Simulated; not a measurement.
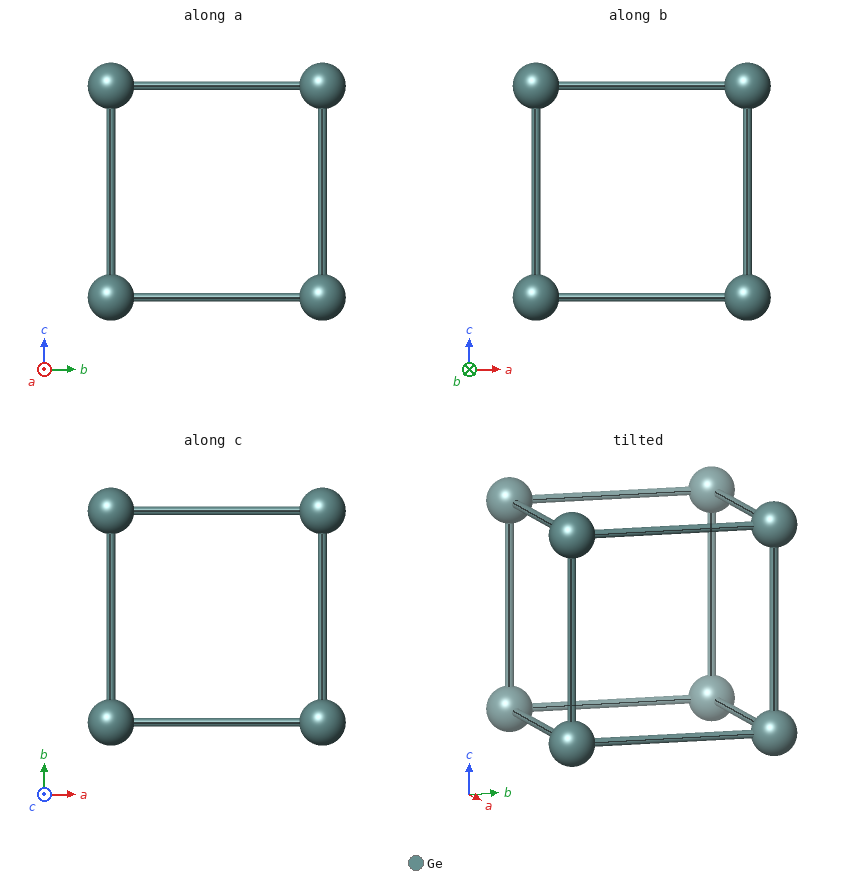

Ball-and-stick model, viewed along the a axis, along the b axis, along the c axis and slightly off an axis. The conventional unit cell is drawn as a box.

Lattice parameters: a = 2.7208 Å, b = 2.7208 Å, c = 2.7208 Å, α = 90.000°, β = 90.000°, γ = 90.000°.

Q: Record the structure as a CIF with its space group and independent sites.

A:
```cif
data_structure
_symmetry_space_group_name_H-M 'P m -3 m'
_symmetry_Int_Tables_number 221
_cell_length_a 2.7208
_cell_length_b 2.7208
_cell_length_c 2.7208
_cell_angle_alpha 90.000
_cell_angle_beta 90.000
_cell_angle_gamma 90.000
_cell_volume 20.14
loop_
_atom_site_label
_atom_site_type_symbol
_atom_site_symmetry_multiplicity
_atom_site_Wyckoff_symbol
_atom_site_fract_x
_atom_site_fract_y
_atom_site_fract_z
_atom_site_occupancy
Ge1 Ge 1 a 0.0000 0.0000 0.0000 1
```

The model was built from a structure type filled with this element by a generator (whether the element takes this form wasn't checked). Earlier steps of the study may have refined or changed the cell and positions. A calculation with the program used it as input.

At this level of theory the cell isn't at rest (compressed, at 5 GPa), so its distances can differ from those at equilibrium, the more so the softer the solid.

Time and hardware: the BLYP equation of state behind this needed 1.8 s on 2 threads (processor not recorded). The program was a development build.
